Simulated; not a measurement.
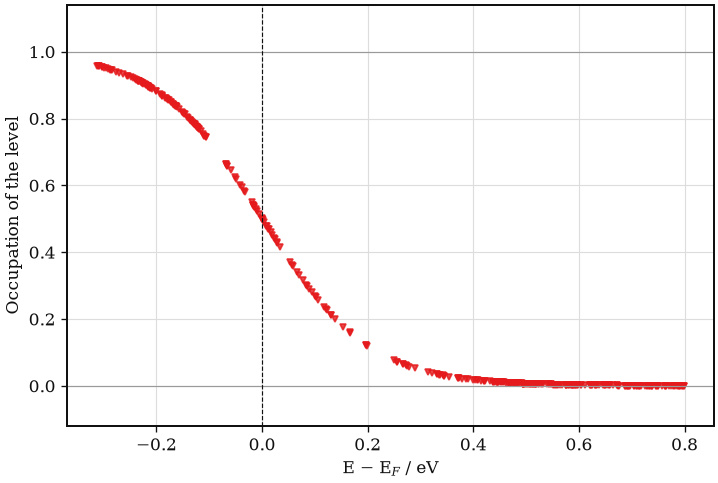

Occupations of the one-electron levels of the k mesh against their energy, from a run on NaPrS₂, space group P1 (No. 1), 4 atoms in the cell, with the program.

Q: Which smearing scheme was used (Fermi-Dirac, Gaussian, Methfessel-Paxton or cold), and about what width?

A: Fermi-Dirac smearing with a width of 0.1 eV. The occupations stay between 0 and 1 and have long exponential tails; the slope at the Fermi level is 1/(4 × width).

Run time: the run behind this (4 atoms in its input) took 33 s on one thread of Intel Xeon 6975P-C (Granite Rapids), with a peak memory of 0.53 GiB. The host was shared, so the time is rough. The program was a development build.
